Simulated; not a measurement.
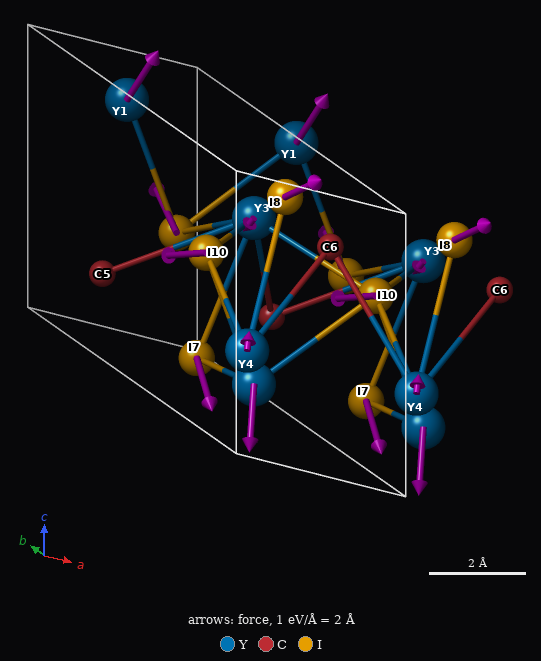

Starting geometry of crystalline Y2CI2 (built on the Na2PdS2-36 type type) with the computed forces as purple arrows. Style: ball-and-stick. Shown: the cell of the calculation, repeated 2 × 1 × 1 with one cell outlined, slightly off an axis.

All numbers below come from DFT, PBEsol, plane waves, PAW. (plane-wave cutoff 420 eV; k-point mesh 6 × 2 × 4; occupations fermi dirac; smearing width 0.03 eV; no spin polarisation; cell and atoms relaxed; force threshold 0.01 eV/Å; at most 120 steps)

Question: What follows when this structure is relaxed?

Answer: It isn't relaxed: the largest force vector, on I atoms, is 1.04 eV/Å. The final displacements follow the starting forces only in part (cosine between the two patterns 0.64). The largest moves relative to the cell, 2.08 Å, are those of I atoms. By element the largest moves are I 2.08 Å, Y 1.74 Å, C 0.15 Å. The drawn cell changes as follows: a 4.027 → 3.609 Å (−10.4 %), b 12.295 → 10.919 Å (−11.2 %), c 6.162 → 7.117 Å (+15.5 %), β 109.1° → 104.7°; the volume changes by −5.9 %. Some distances before and after: I–I 3.542 → 7.061 Å, Y–Y 5.814 → 3.096 Å, C–I 2.683 → 3.982 Å, C–I 2.678 → 3.950 Å. Near contacts open: I–Y (3.35 → 4.41 Å). Among the angles between lasting bonds that change: Y–I–Y 160.3° → 125.9°, I–Y–I 107.6° → 75.6°, I–Y–I 107.5° → 75.6°. The space group (tolerance 0.01 Å) goes from P2_1 (No. 4) to Cmc2_1 (No. 36). The energy falls by 1386 meV per atom in 20 accepted moves (23 points after the start). Largest force component: 0.99 eV/Å at the start, 0.0034 eV/Å at the end. The pressure goes from −7.21 to 0.01 GPa. The line search rejected the trial step at point 15 of the run, counted from 0. At 2 points the geometry stayed and the basis and grid were re-selected for the new cell (energy shift of 2.7 meV per atom at most each time).

Cost: the PBEsol relaxation behind this (10 atoms in its input) took 6.1 min of wall time on 2 threads of AMD EPYC 7R13 (Zen 3), with a peak memory of 1.1 GiB. Launch command: `dft run input.yaml --threads 2 --pin off --max-ram 20275MiB --backend cpu --events-out ev --progress --plain --runs-dir out`. The host was shared, so the time is rough. The program was a development build.
